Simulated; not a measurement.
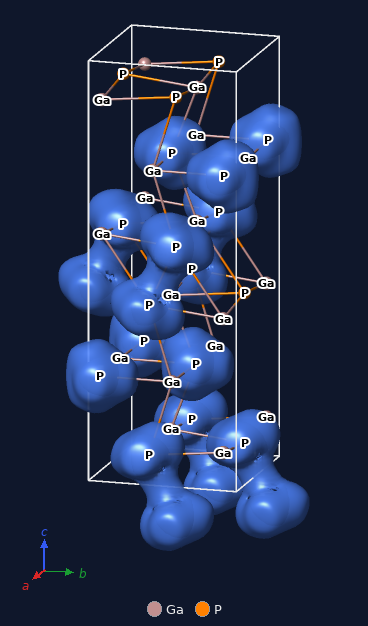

Figure. GaP. Isosurface of the ELF at 0.65 (blue), seen slightly off an axis. Core shells and regions of very low density are left out. Sticks mark near contacts.

Space group Cmcm; a generated structure, not necessarily the stable one; computed pressure about 24 GPa in this cell.

Level of theory: DFT r2SCAN, scalar-relativistic, plane waves, PAW.

Core electrons are frozen (PAW), and the valence fields are smoothed inside the atomic spheres.

> What do the ELF domains correspond to?

At this value the surface marks out four regions between bonded P–P atoms and four regions on P in which the atom's valence shell and bonds are merged, counted in one cell of 24 atoms. Any copies at cell faces, edges or corners count once. Along the contacts the grid gives the following. P–P (2.19 Å): the ELF peaks at about 0.85 between the atoms. Ga–P (2.39 Å): the ELF peaks at about 0.85 in the valence shell of P, 0.8 Å from its nucleus, and is about 0.65 at the midpoint.

> Metal or insulator at this level of theory?

It has no gap at the Fermi level in this calculation.

Run time: the r2SCAN cell relaxation behind this (12 atoms in its input) took 7.8 min of wall time on 4 threads of Arm Neoverse V2, with a peak memory of 1.7 GiB. Launch command: `dft run input.yaml --threads 4 --pin off --max-ram 10240MiB --backend cpu --events-out ev --progress --plain --runs-dir out`. The host was shared, so the time is rough. The program was a development build.
